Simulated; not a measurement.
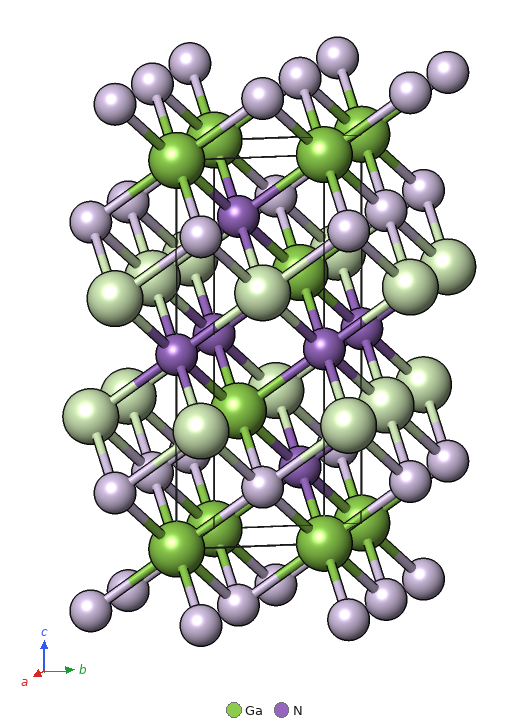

This ball-and-stick model is shown slightly off an axis. The parallelepiped is the conventional unit cell. Bonded atoms from the next cells complete the picture, in fainter colours.

GaN, space group R-3m (No. 166), a = 2.888 Å, b = 2.888 Å, c = 7.381 Å, α = 90.00°, β = 90.00°, γ = 120.00°. Starting structure: a structure type filled with these elements by a generator (whether the compound takes this form wasn't checked). The cell was then strained or its atoms displaced on purpose. It went into a calculation with the program.

This one geometry was computed with an electronic-structure code (DFT, plane waves, PAW) at three levels of theory: HSE06, r2SCAN and PBE. It was relaxed with r2SCAN and then strained.

Question: Which level gives the highest pressure at this volume, and what does that say about its equilibrium volume?

Answer: Highest: PBE (23.3 GPa), which points to the largest equilibrium volume. Lowest, with the smallest volume: HSE06 (13.4 GPa). Levels within 0.5 GPa of each other can't be told apart.

Question: How does the band gap change with the level of theory?

Answer: PBE: a gap of 0.83 eV, indirect; r2SCAN: a gap of 1.38 eV, indirect; HSE06: a gap of 2.16 eV, indirect.

Question: Collect the results in a table.

Answer:
| level | cutoff (eV) | k-mesh of the run's cell | gap (eV) | pressure (GPa) |
| --- | --- | --- | --- | --- |
| HSE06 | 420 | 8×8×8 | 2.16 | 13.4 |
| r2SCAN | 500 | 10×10×10 | 1.38 | 14.9 |
| PBE | 420 | 10×10×10 | 0.83 | 23.3 |

Gaps are taken on the k-mesh, the band path or extra points of each run.

Wall time of the runs with 2 atoms in the input: PBE single point, 1.9 s; r2SCAN single point, 4.2 s; HSE06 single point, 79 s. They ran on 4 threads (processor not recorded). Launch command: `dft run input.yaml --threads 4 --pin off --max-ram 3686MiB --backend cpu --events-out ev --progress --plain --runs-dir out`. This isn't a like-for-like benchmark. The program was a development build.
